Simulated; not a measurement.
System: BaSrTi₂O₆.

Method: relaxed lattice of one prototype by several density functionals, zero stress, symmetry kept, spin-unpolarised plane waves.

- prototype: tetragonal perovskite A host
- atoms in cell: 10
- periodic directions: 3

Predict the volume per atom by functional. The cases: PBE; PBEsol; r2SCAN.

PBEsol gives 12.214 Å³, r2SCAN 12.444 Å³ and PBE 12.806 Å³. The lattice constant a, in Å, is 3.955 for PBE, 3.923 for PBEsol and 3.940 for r2SCAN. The lattice constant c, in Å, is 4.094 for PBE, 3.970 for PBEsol and 4.010 for r2SCAN.

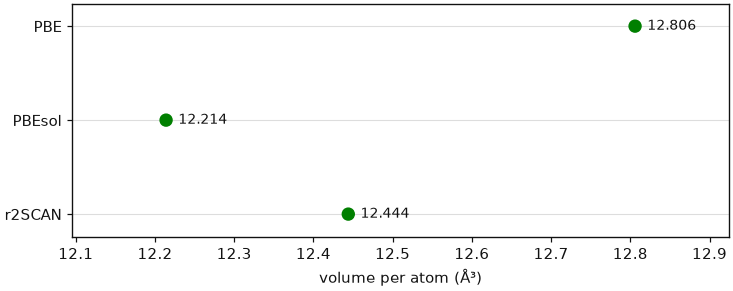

Time and hardware: 3 timed runs behind this (inputs of 10 atoms) took 2.1 to 4.4 min of wall time each, on 2 threads of AMD EPYC 7R13 (Zen 3). The machines were shared, so the times are rough. The program was a development build.
